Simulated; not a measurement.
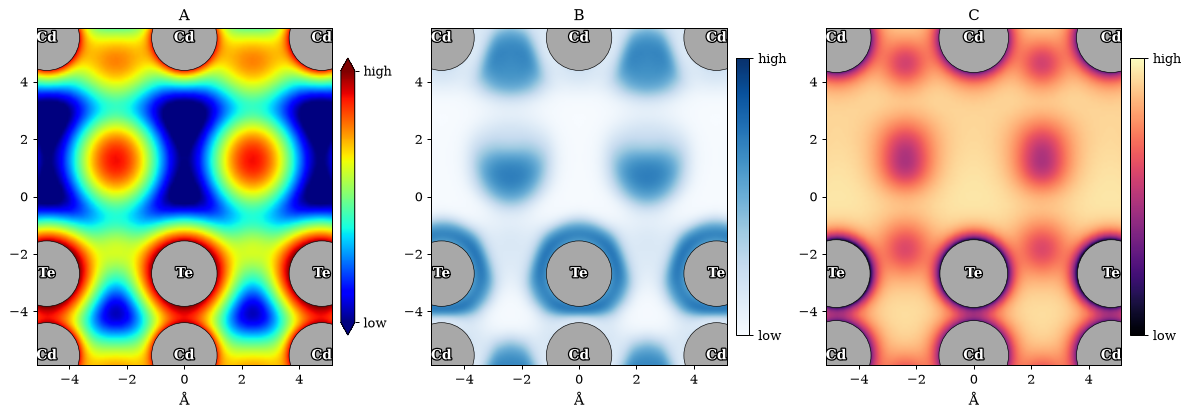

CdTe: 3 fields on the (010) plane of the conventional cell, with unlabelled colour scales. Grey discs cover the atomic cores.

Space group R3m; started from the zincblende prototype, which need not be the ambient phase; changed on purpose from its base cell (epitaxial 111 strain +3.3%).

The calculation used DFT, HSE06, plane waves, PAW.

Which field does each panel show? The fields are: electron localisation function, electrostatic potential energy of an electron and valence pseudo-density.

Answer. Panel A: valence pseudo-density. Panel B: electron localisation function. Panel C: electrostatic potential energy of an electron (low next to the atoms, rising into the space between them). From the grid: Cd–Te (2.85 Å): the density is about 0.34 e/Å³ at the midpoint; the ELF peaks at about 0.70 in the valence shell of Te, 1.2 Å from its nucleus, and drops to about 0.15 between the two atoms.

Run time: the HSE06 single point behind this (2 atoms in its input) took 20 s on 4 threads (processor not recorded). Launch command: `dft run input.yaml --threads 4 --pin off --max-ram 3686MiB --backend cpu --events-out ev --progress --plain --runs-dir out`. The program was a development build.
